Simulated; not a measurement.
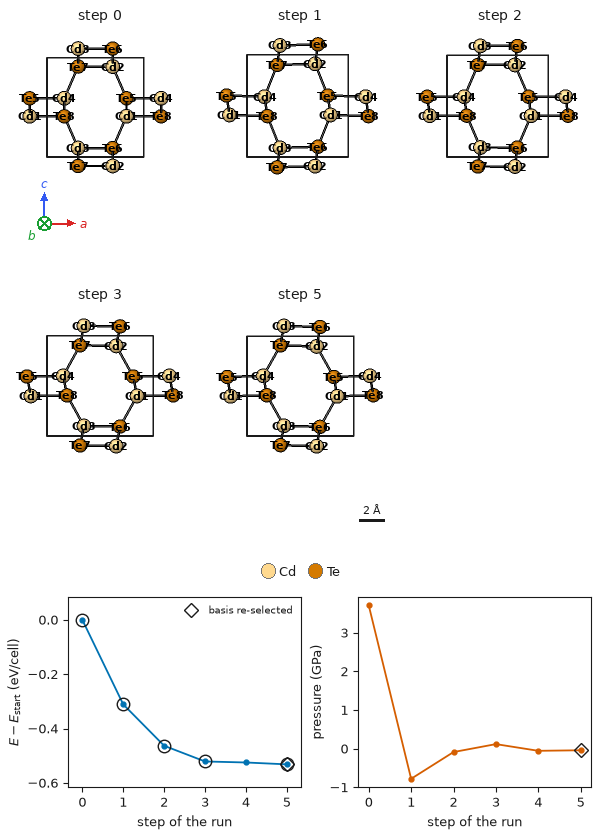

Frames of a relaxation of solid CdTe (a generated structure, set up in Pnma) (coarse preliminary run), marked on the history of the run. A ball-and-stick model of the cell of the calculation, seen along the b axis.

All numbers below come from an electronic-structure code, DFT PBE, scalar-relativistic, plane waves, PAW. Set-up: plane-wave cutoff 420 eV; k-point mesh 2 × 4 × 2; occupations gaussian; smearing width 0.1 eV; no spin polarisation; cell and atoms relaxed; force threshold 0.04 eV/Å; at most 70 steps.

Describe the path.

After 4 accepted moves (5 points after the start) the energy has fallen by 0.532 eV per cell of the calculation. The largest force component goes from 0.83 to 0.0062 eV/Å. The pressure goes from 3.71 to −0.04 GPa. The SCF was repeated once at an unchanged geometry on a basis and grid sized afresh for the cell, which shifted the energy by 6.9 meV per cell of the calculation at most. The largest moves relative to the cell, 0.24 Å, are those of Cd1, Cd2, Cd3 and Cd4. Cd2 goes along [−2 0 −1]. By element the largest moves are Cd 0.24 Å, Te 0.06 Å. Cell: a 7.808 → 8.595 Å (+10.1 %), b 4.770 → 4.834 Å (+1.3 %), c 8.017 → 8.048 Å (+0.4 %). Volume +12.0 %. Near-neighbour distances that change, for instance: Cd1–Te8 2.794 → 2.916 Å, Cd1–Te5 2.791 → 2.893 Å, Cd1–Te6 2.788 → 2.821 Å. Among the angles between lasting bonds that change: Te6–Cd1–Te8 113.5° → 121.1°, Te5–Cd1–Te8 90.0° → 94.5°, Cd1–Te5–Cd4 90.0° → 85.5°. The space group stays Pnma (No. 62). Energy changes below include the shifts from bases selected anew. From step 0 to 1: Te atoms move most (0.20 Å), volume +11.1 %, energy −0.311 eV per cell of the calculation. From step 1 to 2: Te atoms move most (0.08 Å), volume −1.7 %, energy −0.152 eV per cell of the calculation. From step 2 to 3: Cd atoms move most (0.16 Å), volume +1.6 %, energy −57.8 meV per cell of the calculation. From step 3 to 5: Te atoms move most (0.03 Å), volume +0.9 %, energy −10.6 meV per cell of the calculation.

| step | E − E(0), meV/atom | largest force component, eV/Å | pressure, GPa | volume, Å³/atom | note |
| --- | --- | --- | --- | --- | --- |
| 0 | 0.00 | 0.8267 | 3.71 | 37.321 |  |
| 1 | -38.88 | 0.4821 | -0.78 | 41.468 |  |
| 2 | -57.90 | 0.1979 | -0.09 | 40.783 |  |
| 3 | -65.13 | 0.0441 | 0.12 | 41.423 |  |
| 4 | -65.60 | 0.0066 | -0.05 | 41.795 |  |
| 5 | -66.46 | 0.0062 | -0.04 | 41.795 | same geometry, new basis |

Timing: the PBE cell relaxation behind this (8 atoms in its input) took 81 s (wall time) on one thread of Intel Xeon Platinum 8375C (Ice Lake), with a peak memory of 0.73 GiB. The command was `dft run input.yaml --threads 1 --pin off --max-ram 2560MiB --backend cpu --events-out ev --progress --plain --runs-dir out`. The host was shared, so the time is rough. The program was a development build.
